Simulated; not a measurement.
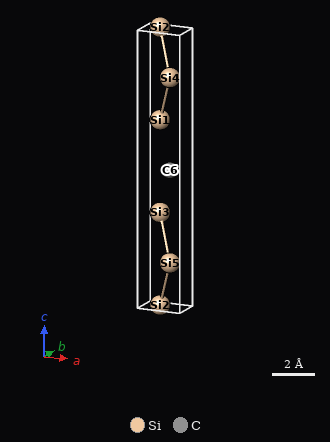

Fig. 1: The structure as given in the input (ball-and-stick view of the cell of the calculation, seen slightly off an axis; atoms are numbered from 1 in the order of the input). An atom can appear more than once, as a periodic image.

**Si$_{5}$C: a changed input and its effect**

System: Si$_{5}$C (6 atoms in the cell).
Method of run 1: DFT PBE, scalar-relativistic, plane waves, PAW, spin-polarised.

The structure was made by a generator, so it may or may not be a known phase. Text and figures count atoms from 1; the logs count them from 0 in places.

### Input file, run 1
```yaml
crystal:
  lattice:
    - [2.76085735, 0.0, 0.0]
    - [-1.38042867, 2.3909726, 0.0]
    - [0.0, 0.0, 13.45136631]
  atoms:
    - { symbol: Si, position: [0.33333333, 0.66666667, 0.66666667] }
    - { symbol: Si, position: [0.33333333, 0.66666667, 0.0] }
    - { symbol: Si, position: [0.33333333, 0.66666667, 0.33333333] }
    - { symbol: Si, position: [0.66666667, 0.33333333, 0.83333333] }
    - { symbol: Si, position: [0.66666667, 0.33333333, 0.16666667] }
    - { symbol: C, position: [0.66666667, 0.33333333, 0.5], spin: 1.0 }
basis:
  ecutwfc: 420
kpoints:
  mp_grid: { grid: [6, 6, 2] }
hamiltonian:
  xc: pbe
scf:
  occupations: { method: gaussian, width: 0.1 }
  lower_state_search: "off"
output:
  forces: true
  stress: true
  eigenvalues: true
  populations: true
magnetization:
  spin_polarized: true
```

Launched with:
```bash
dft run input.yaml --threads 1 --pin off --max-ram 2560MiB --backend cpu --events-out ev --progress --plain --runs-dir out
```

Hardware: 1 thread of Intel Xeon @ 2.50GHz (Skylake/Cascade Lake), 189 GiB of memory available, shared host.

### Output, shortened to warnings, some set-up lines, iterations and results (run 1)
```
WARN: the starting moments were not kept: the SCF closed with an absolute magnetisation of 2.4e-5 μB, where they sum to 1 μB in size (1 site). That is at most 0.1 of that sum. Measured as dr2_m measures the in/out step, that magnetisation stands 3.5e-11 eV from none, at or under the dr2_threshold of 1.0e-7 eV: it is no larger than a step whose dr2_m would equal this threshold. The system may hold …
Basis set: ecut = 420 eV, 1719 PW (Γ), exchange–correlation on 40×40×180 points (8 copies of the dense FFT grid, shifted against one another)
Symmetry: 12 space group operations
k-points: 14 of 72 (time reversal used)
Initial density: superposition of atomic densities (chi_scale 0.1, normalization cell, long waves 93 % of neutral atoms (reshape's long-wave potential 1.93 eV rms, cloud 1.87 Å wide))
[...]
SCF iter   1: F=—  HF=-3422.502786 eV  |F-HF|=—  |Δ(HF+E_count)|=         —  Δρ=2.60e-2 (↑2.60e-2 ↓1.14e-2)  dr2=9.41e0  dr2_m=8.58e-2  M=0.558 μB ∫|m|=0.601 μB  β_m=0.30  …
SCF iter   2: F=—  HF=-3440.942644 eV  |F-HF|=—  |Δ(HF+E_count)|=    1.84e1  Δρ=1.03e-1 (↑7.92e-2 ↓1.03e-1)  dr2=4.89e2  dr2_m=1.46e-1  M=0.193 μB ∫|m|=0.239 μB  β_m=0.30  …
SCF iter   3: F=—  HF=-3422.216734 eV  |F-HF|=—  |Δ(HF+E_count)|=    1.87e1  Δρ=1.01e-2 (↑1.01e-2 ↓7.91e-3)  dr2=1.10e0  dr2_m=1.71e-2  M=0.294 μB ∫|m|=0.361 μB  β_m=0.30  …
SCF iter   4: F=—  HF=-3422.219509 eV  |F-HF|=—  |Δ(HF+E_count)|=   2.77e-3  Δρ=9.10e-3 (↑9.10e-3 ↓6.37e-3)  dr2=7.95e-1  dr2_m=1.41e-2  M=0.279 μB ∫|m|=0.321 μB  β_m=0.30  …
SCF iter   5: F=—  HF=-3422.173300 eV  |F-HF|=—  |Δ(HF+E_count)|=   4.62e-2  Δρ=4.17e-3 (↑4.17e-3 ↓4.00e-3)  dr2=5.69e-1  dr2_m=7.90e-3  M=0.251 μB ∫|m|=0.298 μB  β_m=0.30  …
[... 18 lines ...]
SCF iter  24: F=—  HF=-3422.167411 eV  |F-HF|=—  |Δ(HF+E_count)|=   1.10e-8  Δρ=4.08e-6 (↑4.08e-6 ↓2.41e-6)  dr2=3.94e-7  dr2_m=5.49e-9  M=0.000 μB ∫|m|=0.000 μB  β_m=0.51  …
SCF iter  25: F=-3422.167411 eV  HF=-3422.167411 eV  |F-HF|=3.85e-8  |Δ(HF+E_count)|=   8.12e-9  Δρ=1.73e-6 (↑1.73e-6 ↓7.59e-7)  dr2=4.07e-8  dr2_m=7.15e-10  M=0.000 μB …
SCF iter  26: F=-3422.167411 eV  HF=-3422.167411 eV  |F-HF|=2.27e-10  |Δ(HF+E_count)|=  3.47e-10  Δρ=5.25e-7 (↑5.25e-7 ↓4.49e-7)  dr2=1.27e-10  dr2_m=1.81e-10  M=0.000 μB …
SCF iter  27: F=-3422.167411 eV  HF=-3422.167411 eV  |F-HF|=4.00e-11  |Δ(HF+E_count)|=  5.31e-10  Δρ=1.72e-7 (↑1.43e-7 ↓1.72e-7)  dr2=8.45e-11  dr2_m=1.95e-11  M=0.000 μB …
SCF 1 converged in 27 iterations: F = -3422.167411 eV  dr2 = 8.45e-11
SCF converged after 27 iterations
Magnetization: 0.0000 μB (12.0000 up, 12.0000 down)
Absolute magnetization: 0.0000 μB (∫|ρ↑−ρ↓|, with the PAW one-centre terms)
Spin contamination: 0.0000 ħ² per cell (⟨S²⟩ above its minimum at these occupations)
Per-site moments (μB) at R_I (Å): [(1.7138766389000332e-7, 1.1347025376398234), (3.821768501067094e-6, 1.1347025828615787), (1.7138766387432863e-7, 1.1347025376398234), (3.452618845313491e-6, 1.1347025376398234), (3.452618845320475e-6, 1.1347025376398234), (5.061385291891141e-6, 1.1347025828615787)]
Free energy (F): -3422.167411 eV
Harris-Foulkes:  -3422.167411 eV  (|F-HF|=4.00e-11)
Internal energy: -3422.145504 eV  (E = F + TS)
E sigma→0 (E₀):  -3422.156457 eV
Entropy (-TS):   -0.021907 eV (-3.651 meV/atom)
Fermi energy:    8.993065 eV
--- Per-component energies (eV) ---
  E_band       = 86.032203
  E_kinetic    = 270.951355
  E_local      = -74.860171  (includes V_loc(G=0)·N_el)
  E_nonlocal   = 154.211387
  E_hartree    = 18.983965
  E_xc         = -321.185346
  E_vxc        = -289.387132  (∫ρ·V_xc dr)
  E_paw        = -2657.164206  (= ΣΔE_a)
  E_vpaw       = -12.851214  (= ΣTr[D̂ρ^β])
  E_aug_tail   = 0.000038  (compensation charges beyond the density's cutoff)
  E_ewald      = -813.082526
  E_smearing   = -0.021907  (= −TS)
  E_closure    = 0.000000  (closes the sum)
  Σ components = -3422.167411   (vs F -3422.167411, Δ=0.00e0)
--- Forces (eV/Å), atoms counted from 1 ---
  atom   1  Si     0.00000000    -0.00000000    -1.41759141
  atom   2  Si     0.00000000     0.00000000     0.00000000
  atom   3  Si     0.00000000    -0.00000000     1.41759141
  atom   4  Si    -0.00000000     0.00000000     0.12980766
  atom   5  Si    -0.00000000     0.00000000    -0.12980766
  atom   6  C      0.00000000     0.00000000     0.00000000
  max |Σ_I F_I| component: 7.40e-17 eV/Å
--- Stress (GPa, compression-positive) ---
       -5.591960       0.000000       0.000000
        0.000000      -5.591960       0.000000
        0.000000       0.000000     -15.223885
  P = ⅓ Tr σ = -8.8026 GPa (-88.026 kbar)
--- Löwdin populations: 6 sites ---
  site symbol       q [e]    m [muB]
     0     Si      3.7475    -0.0000
     1     Si      3.9067     0.0000
     2     Si      3.7475    -0.0000
     3     Si      3.9097     0.0000
     4     Si      3.9097     0.0000
     5      C      4.3089     0.0000
  spilling = 0.019585 (of n_electrons = 24.000000)
```

The input of run 2 differs as follows (lines with − go, lines with + come):
```diff
-    - [2.76085735, 0.0, 0.0]
-    - [-1.38042867, 2.3909726, 0.0]
-    - [0.0, 0.0, 13.45136631]
+    - [2.7720107816, 0.0, 0.0]
+    - [-1.3860053908, 2.4006317564, 0.0]
+    - [0.0, 0.0, 12.0458185363]
-    - { symbol: Si, position: [0.33333333, 0.66666667, 0.66666667] }
-    - { symbol: Si, position: [0.33333333, 0.66666667, 0.0] }
-    - { symbol: Si, position: [0.33333333, 0.66666667, 0.33333333] }
-    - { symbol: Si, position: [0.66666667, 0.33333333, 0.83333333] }
-    - { symbol: Si, position: [0.66666667, 0.33333333, 0.16666667] }
-    - { symbol: C, position: [0.66666667, 0.33333333, 0.5], spin: 1.0 }
+    - { symbol: Si, position: [0.3333333333, 0.6666666667, 0.6005728035] }
+    - { symbol: Si, position: [0.3333333333, 0.6666666667, 0.0] }
+    - { symbol: Si, position: [0.3333333333, 0.6666666667, 0.3994271965] }
+    - { symbol: Si, position: [0.6666666667, 0.3333333333, 0.8086784392] }
+    - { symbol: Si, position: [0.6666666667, 0.3333333333, 0.1913215608] }
+    - { symbol: C, position: [0.6666666667, 0.3333333333, 0.5], spin: 1.0 }
```

Predict how the results change.

With the same functional and potentials, run 2 lies 608.6 meV per atom lower. The pressure goes from −8.80 to −0.09 GPa. The largest force goes from 1.418 to 0.017 eV/Å. The volume per atom goes from 14.80 to 13.36 Å³. The SCF takes 18 iterations against 27. The plane waves at Γ go from 1719 to 1589.

### Output, shortened to warnings, some set-up lines, iterations and results (run 2)
```
WARN: the starting moments were not kept: the SCF closed with an absolute magnetisation of 3.0e-6 μB, where they sum to 1 μB in size (1 site). That is at most 0.1 of that sum. Measured as dr2_m measures the in/out step, that magnetisation stands 7.0e-13 eV from none, at or under the dr2_threshold of 1.0e-7 eV: it is no larger than a step whose dr2_m would equal this threshold. The system may hold …
Basis set: ecut = 420 eV, 1589 PW (Γ), exchange–correlation on 40×40×162 points (8 copies of the dense FFT grid, shifted against one another)
Symmetry: 12 space group operations
k-points: 14 of 72 (time reversal used)
Initial density: superposition of atomic densities (chi_scale 0.1, normalization cell, long waves 41 % of neutral atoms (reshape's long-wave potential 1.41 eV rms, cloud 1.87 Å wide))
[...]
SCF iter   1: F=—  HF=-3426.773497 eV  |F-HF|=—  |Δ(HF+E_count)|=         —  Δρ=4.20e-2 (↑2.19e-2 ↓4.20e-2)  dr2=7.37e0  dr2_m=2.30e-1  M=0.122 μB ∫|m|=0.226 μB  β_m=0.30  …
SCF iter   2: F=—  HF=-3426.188397 eV  |F-HF|=—  |Δ(HF+E_count)|=   5.85e-1  Δρ=2.72e-2 (↑1.48e-2 ↓2.72e-2)  dr2=3.13e0  dr2_m=1.28e-1  M=0.040 μB ∫|m|=0.160 μB  β_m=0.30  …
SCF iter   3: F=—  HF=-3425.840446 eV  |F-HF|=—  |Δ(HF+E_count)|=   3.48e-1  Δρ=1.26e-2 (↑9.67e-3 ↓1.26e-2)  dr2=1.36e0  dr2_m=6.73e-2  M=0.096 μB ∫|m|=0.142 μB  β_m=0.30  …
SCF iter   4: F=—  HF=-3425.823159 eV  |F-HF|=—  |Δ(HF+E_count)|=   1.73e-2  Δρ=1.01e-2 (↑1.01e-2 ↓7.36e-3)  dr2=5.02e-1  dr2_m=4.00e-2  M=0.022 μB ∫|m|=0.112 μB  β_m=0.30  …
SCF iter   5: F=—  HF=-3425.800252 eV  |F-HF|=—  |Δ(HF+E_count)|=   2.29e-2  Δρ=6.21e-3 (↑6.21e-3 ↓5.54e-3)  dr2=4.50e-2  dr2_m=2.38e-2  M=0.020 μB ∫|m|=0.081 μB  β_m=0.30  …
[... 9 lines ...]
SCF iter  15: F=-3425.818971 eV  HF=-3425.818971 eV  |F-HF|=7.43e-9  |Δ(HF+E_count)|=   7.37e-9  Δρ=2.15e-6 (↑2.11e-6 ↓2.15e-6)  dr2=1.36e-8  dr2_m=1.52e-9  M=0.000 μB …
SCF iter  16: F=-3425.818971 eV  HF=-3425.818971 eV  |F-HF|=2.07e-9  |Δ(HF+E_count)|=   1.70e-9  Δρ=1.09e-6 (↑1.08e-6 ↓1.09e-6)  dr2=1.48e-10  dr2_m=8.50e-10  M=0.000 μB …
SCF iter  17: F=-3425.818971 eV  HF=-3425.818971 eV  |F-HF|=1.73e-11  |Δ(HF+E_count)|=   2.77e-9  Δρ=3.31e-7 (↑2.90e-7 ↓3.31e-7)  dr2=1.73e-10  dr2_m=6.11e-11  M=0.000 μB …
SCF iter  18: F=-3425.818971 eV  HF=-3425.818971 eV  |F-HF|=9.55e-12  |Δ(HF+E_count)|=  1.65e-10  Δρ=7.61e-8 (↑7.61e-8 ↓7.06e-8)  dr2=3.01e-13  dr2_m=3.89e-12  M=-0.000 μB …
SCF 1 converged in 18 iterations: F = -3425.818971 eV  dr2 = 3.01e-13
SCF converged after 18 iterations
Magnetization: -0.0000 μB (12.0000 up, 12.0000 down)
Absolute magnetization: 0.0000 μB (∫|ρ↑−ρ↓|, with the PAW one-centre terms)
Spin contamination: 0.0000 ħ² per cell (⟨S²⟩ above its minimum at these occupations)
Per-site moments (μB) at R_I (Å): [(1.6592468844509094e-7, 0.8279889162060167), (-6.932488255378593e-8, 1.1434544474028656), (1.6592468846115637e-7, 0.8279889162060167), (-3.146374532631162e-7, 1.1434544474028656), (-3.1463745326807506e-7, 1.1434544474028656), (-2.0271206917076057e-8, …
Free energy (F): -3425.818971 eV
Harris-Foulkes:  -3425.818971 eV  (|F-HF|=9.55e-12)
Internal energy: -3425.815990 eV  (E = F + TS)
E sigma→0 (E₀):  -3425.817481 eV
Entropy (-TS):   -0.002981 eV (-0.497 meV/atom)
Fermi energy:    10.407225 eV
--- Per-component energies (eV) ---
  E_band       = 103.759649
  E_kinetic    = 297.384330
  E_local      = -352.657760  (includes V_loc(G=0)·N_el)
  E_nonlocal   = 152.594414
  E_hartree    = 160.822962
  E_xc         = -328.467179
  E_vxc        = -299.286423  (∫ρ·V_xc dr)
  E_paw        = -2659.758079  (= ΣΔE_a)
  E_vpaw       = -15.920882  (= ΣTr[D̂ρ^β])
  E_aug_tail   = 0.000044  (compensation charges beyond the density's cutoff)
  E_ewald      = -695.734722
  E_smearing   = -0.002981  (= −TS)
  E_closure    = -0.000000  (closes the sum)
  Σ components = -3425.818971   (vs F -3425.818971, Δ=0.00e0)
--- Forces (eV/Å), atoms counted from 1 ---
  atom   1  Si    -0.00000000    -0.00000000    -0.01698334
  atom   2  Si     0.00000000    -0.00000000     0.00000000
  atom   3  Si    -0.00000000    -0.00000000     0.01698334
  atom   4  Si    -0.00000000     0.00000000     0.00099293
  atom   5  Si     0.00000000     0.00000000    -0.00099293
  atom   6  C      0.00000000     0.00000000     0.00000000
  max |Σ_I F_I| component: 2.04e-16 eV/Å
--- Stress (GPa, compression-positive) ---
       -0.063446       0.000000       0.000000
        0.000000      -0.063446       0.000000
        0.000000       0.000000      -0.142371
  P = ⅓ Tr σ = -0.0898 GPa (-0.898 kbar)
--- Löwdin populations: 6 sites ---
  site symbol       q [e]    m [muB]
     0     Si      3.4310     0.0000
     1     Si      3.9123    -0.0000
     2     Si      3.4310     0.0000
     3     Si      3.9193    -0.0000
     4     Si      3.9193    -0.0000
     5      C      4.9046    -0.0000
  spilling = 0.020100 (of n_electrons = 24.000000)
```

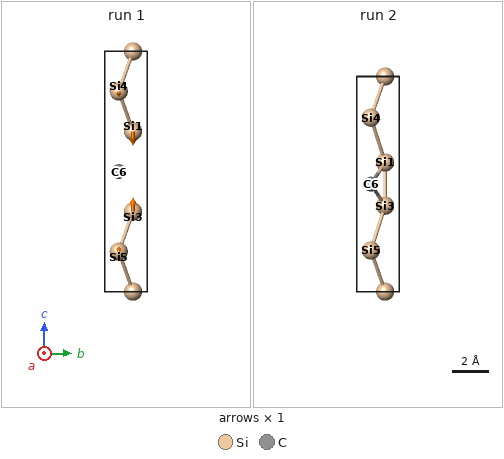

Fig. 2: The two input geometries at one scale (ball-and-stick view of the cell of the calculation, along the a axis). The orange arrows on the first give the shifts of the atoms relative to the cell, at true length. The largest moves relative to the cell, 0.80 Å, are those of Si atoms. C stays in place. Cell: a = b 2.761 → 2.772 Å (+0.4 %), c 13.451 → 12.046 Å (−10.4 %). Volume −9.7 %. Among the contacts that change: Si–Si 4.484 → 2.423 Å, C–Si 2.751 → 2.007 Å, Si–Si 2.751 → 2.974 Å, Si–Si 2.751 → 2.806 Å.

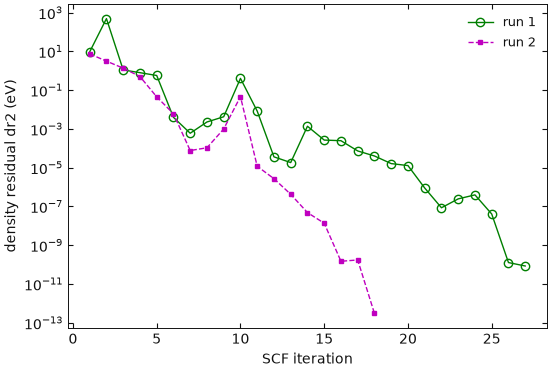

Fig. 3: Convergence of the two runs: density residual dr2 against the SCF iteration. Run 1 takes 27 iterations in all, and run 2 takes 18.

### The two runs side by side

| quantity | run 1 | run 2 |
| --- | --- | --- |
| outcome | converged | converged |
| free energy per atom (eV) | −570.3612 | −570.9698 |
| energy per atom, smearing taken to zero (eV) | −570.3594 | −570.9696 |
| gap on the mesh (eV) | 0.00 | 0.00 |
| net moment of the cell (μB) | 0.00 | 0.00 |
| absolute moment of the cell (μB) | 0.00 | 0.00 |
| pressure (GPa) | −8.80 | −0.09 |
| volume per atom (Å³) | 14.80 | 13.36 |
| largest force (eV/Å) | 1.418 | 0.017 |
| SCF iterations | 27 | 18 |
| irreducible k-points | 14 | 14 |
| plane waves at Γ | 1719 | 1589 |
| wall time (shared host) | 21 s | 16 s |

For both runs: Warnings: starting moments were lost or changed.
